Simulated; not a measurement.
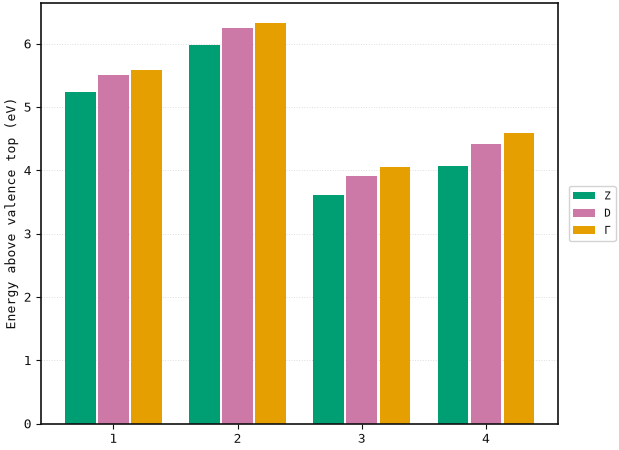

Lowest conduction level at each named k point, counted from the valence-band top at Γ, by several methods on one cell of YScO₃, space group P2/m, 10 atoms in the cell, relaxed with r2SCAN; a = 5.74 Å, b = 3.55 Å, c = 6.06 Å, α = 90.00°, β = 88.81°, γ = 90.00°. All runs are without spin-orbit coupling and carry no moments. In reduced coordinates of the cell that was run, Z is (0, −0.5, 0) and D is (0, −0.5, −0.5). The smallest gap lies off these points.

### Which column is which method? They are HSE06, PBE0, r2SCAN and PBE.

1 is HSE06; 2 is PBE0; 3 is PBE; 4 is r2SCAN.

| method | program | Z (eV) | D (eV) | Γ (eV) |
| --- | --- | --- | --- | --- |
| PBE | unnamed code | 3.61 | 3.91 | 4.06 |
| r2SCAN | unnamed code | 4.07 | 4.41 | 4.59 |
| HSE06 | unnamed code | 5.23 | 5.50 | 5.58 |
| PBE0 | unnamed code | 5.98 | 6.25 | 6.32 |

### Does HSE06 shift these levels rigidly from PBE?

The shifts are +1.62 eV at Z, +1.59 eV at D and +1.52 eV at Γ, and at points that aren't plotted +1.65 eV (Y), +1.84 eV (X), +1.75 eV (C), +1.69 eV (A) and +1.82 eV (E): over the named points that both runs hold, a spread of 0.32 eV on a mean of 1.69 eV, so one shift describes them only roughly.

Settings. PBE: built-in PAW set, 4×8×4 k mesh, 420 eV cutoff, Fermi-Dirac smearing of 0.02 eV. r2SCAN: built-in PAW set, 4×8×4 k mesh, 500 eV cutoff, fixed occupations. HSE06: built-in PAW set, 4×4×4 k mesh, 420 eV cutoff, fixed occupations. PBE0: built-in PAW set, 4×4×4 k mesh, 420 eV cutoff, fixed occupations.

The cell was built by a generator and needn't be a form met in nature. r2SCAN, HSE06 and PBE0: the PAW data sets were made with another functional. LDA, GGA and most meta-GGA functionals understate gaps. HSE06 and PBE0: the k mesh is coarse, so the values aren't converged, least of all with exact exchange. Over all k points computed the smallest gap is 3.58 eV in PBE, 4.04 eV in r2SCAN, 5.19 eV in HSE06 and 5.94 eV in PBE0. In reduced coordinates of the cell that was run, Y is (0, 0, −0.5), X is (−0.5, 0, 0), C is (−0.5, 0, −0.5), A is (−0.5, −0.5, 0) and E is (−0.5, −0.5, −0.5).

Wall-clock times with 10 atoms in the input: PBE band structure, 11 s; r2SCAN single point, 17 s; PBE0 single point, 3.3 min; HSE06 single point, 3.3 min. They ran on 4 threads of Arm Neoverse V1. Launch command: `dft run input.yaml --threads 4 --pin off --max-ram 6451MiB --backend cpu --events-out ev --progress --plain --runs-dir out`. This isn't a like-for-like benchmark. The hosts were shared, so the times are rough. The program was a development build.
